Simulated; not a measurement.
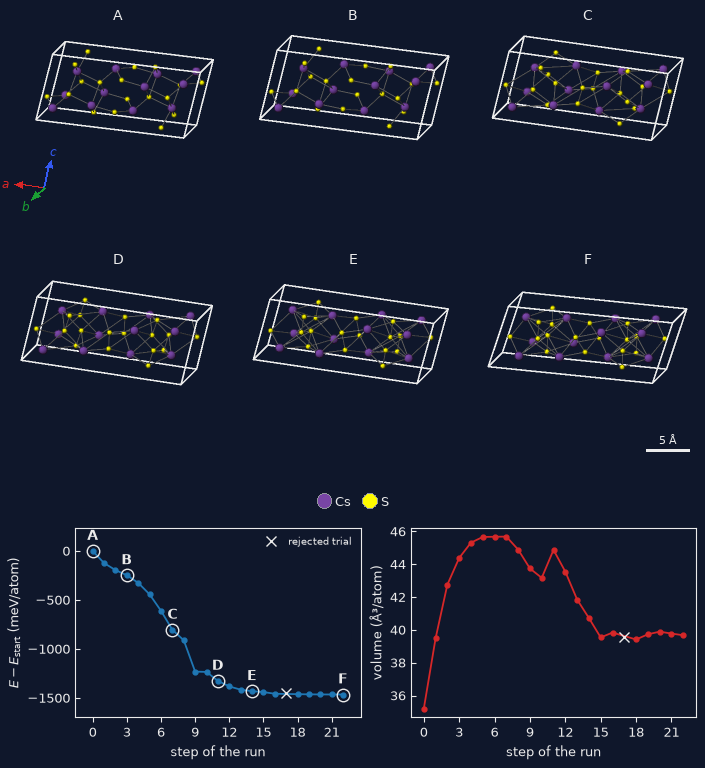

Frames of a relaxation of crystalline Cs2S3 (built on the Ga2O3-12 type type), marked on the history of the run. Style: ball-and-stick. Shown: the conventional cell (2 times the calculation's cell), from a free direction. Lengths and directions refer to the drawn axes.

Computed with an electronic-structure code, DFT, PBEsol, plane waves, PAW. Set-up: plane-wave cutoff 420 eV; k-point mesh 6 × 6 × 4; occupations fermi dirac; smearing width 0.03 eV; no spin polarisation; cell and atoms relaxed; force threshold 0.01 eV/Å; at most 120 steps.

**Describe the path.**

The run was cut off at its time limit before it had confirmed the relaxation, so the last structure need not be the relaxed one. The largest moves relative to the cell, 1.72 Å, are those of S atoms. By element the largest moves are S 1.72 Å, Cs 1.46 Å. The drawn cell changes as follows: a 18.335 → 20.374 Å (+11.1 %), b 4.550 → 4.998 Å (+9.9 %), c 8.685 → 8.236 Å (−5.2 %), β 103.8° → 108.9°; the volume changes by +12.7 %. Among the contacts that change: Cs–S 6.324 → 4.197 Å, S–S 4.198 → 2.072 Å, S–S 3.908 → 2.049 Å, Cs–S 5.197 → 3.356 Å. New bonds form: Cs–S (4.93 → 3.62 Å), Cs–S (5.20 → 3.36 Å), S–S (3.91 → 2.05 Å), S–S (4.20 → 2.07 Å). Bond angles that change, for instance: S–Cs–S 172.1° → 96.4°, S–Cs–S 169.7° → 126.2°, S–Cs–S 94.5° → 134.5°. The space group stays C2/m (No. 12). The energy falls by 1465 meV per atom in 21 accepted moves (22 points after the start). Largest force component: 0.48 eV/Å at the start, 0.03 eV/Å at the end. Pressure: 5.24 GPa at the start and 0.01 GPa at the end. The line search rejected the trial step at point 17 of the run, counted from 0. From step 0 to 3: S atoms move most (0.52 Å), volume +26.1 %, energy −248 meV per atom. From step 3 to 7: S atoms move most (0.79 Å), volume +2.9 %, energy −557 meV per atom. From step 7 to 11: S atoms move most (0.56 Å), volume −1.8 %, energy −521 meV per atom. From step 11 to 14: Cs atoms move most (0.57 Å), volume −9.3 %, energy −105 meV per atom. From step 14 to 22: Cs atoms move most (0.52 Å), volume −2.6 %, energy −34.0 meV per atom.

The PBEsol relaxation behind this (10 atoms in its input) was stopped at its time limit after 5.7 min of wall time on 4 threads of Arm Neoverse V1, with a peak memory of 1.1 GiB. Command: `dft run input.yaml --threads 4 --pin off --max-ram 4608MiB --backend cpu --events-out ev --progress --plain --runs-dir out`. The host was shared with other jobs. The program was a development build.
